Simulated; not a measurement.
Geometry optimisation.

Program: an electronic-structure code.

```
crystal:
  lattice:
    - [6.2295880671, 0.0, 0.0]
    - [-3.1147940336, 5.3949815213, 0.0]
    - [0.0, 0.0, 3.6432016734]
  atoms:
    - { symbol: P, position: [0.256005, 0.0, 0.0] }
    - { symbol: P, position: [0.743995, 0.743995, 0.0] }
    - { symbol: P, position: [0.0, 0.256005, 0.0] }
    - { symbol: P, position: [0.589005, 0.0, 0.5] }
    - { symbol: P, position: [0.410995, 0.410995, 0.5] }
    - { symbol: P, position: [0.0, 0.589005, 0.5] }
    - { symbol: W, position: [0.3333333333, 0.6666666667, 0.0] }
    - { symbol: W, position: [0.6666666667, 0.3333333333, 0.0] }
    - { symbol: W, position: [0.0, 0.0, 0.5] }
basis:
  ecutwfc: 420
kpoints:
  mp_grid: { grid: [3, 3, 6] }
hamiltonian:
  xc: pbe
scf:
  occupations: { method: gaussian, width: 0.1 }
  lower_state_search: "off"
output:
  forces: true
  stress: true
  eigenvalues: true
relax:
  adjacent_minimum: "off"
  f_tol: 0.04
  max_steps: 70
  cell: { stress_tol: 0.4 }
```

### How does the optimisation go?

The optimisation met its thresholds at geometry 7, counting the start as the first. The energy fell by about 360 meV/atom from the first step to the last. The largest force component goes from about 1.4 eV/Å at the start to 0.016 eV/Å at the end. The volume grows from 13.6 to 14.3 Å³ per atom (+5 %), overshooting to 15.0 at step 2, as the pressure goes from 24 GPa to about 0 GPa.

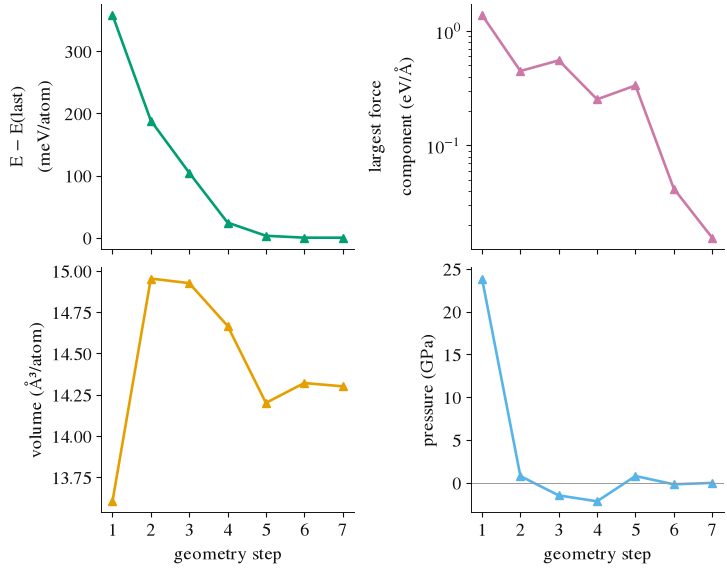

History of the run, step by step. Atoms and cell relax. A closing SCF on a freshly chosen basis isn't drawn.

The PBE cell relaxation behind this (9 atoms in its input) took 73 s on one thread (processor not recorded). The program was a development build.
